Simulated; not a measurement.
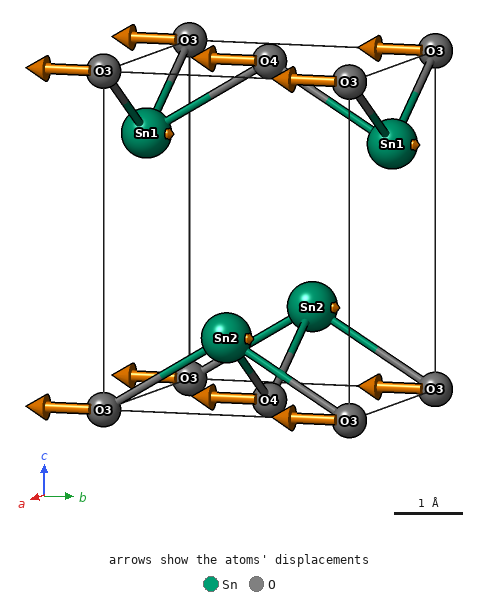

One vibrational mode of solid SnO (a generated structure) at the zone centre. The orange arrows give the relative displacements of the atoms. A ball-and-stick model of the cell of the calculation, seen slightly off an axis.

All numbers below come from an electronic-structure code, DFT PBE, scalar-relativistic, plane waves, PAW. Settings: plane-wave cutoff 420 eV; k-point mesh 10 × 10 × 8; occupations fixed; no spin polarisation.

Frequencies are those without the non-analytic (LO–TO) term.

Question: Give the symmetry, activity and frequency of this mode.

Answer: This is the B₂u mode at 7.17 THz, optical level 3 of 7, counted from below (close levels taken together), infrared-active by symmetry. The O sublattice moves against the Sn sublattice, along b; it stretches short O–Sn bonds (2.26 Å); the kinetic energy is shared as O 88 %, Sn 12 %. Its infrared intensity is 30 (D/Å)²/amu.

The PBE phonon run behind this took 17 min of wall time on one thread of Intel Xeon 6975P-C (Granite Rapids), with a peak memory of 1.9 GiB. The host was shared, so the time is rough. The program was a development build.
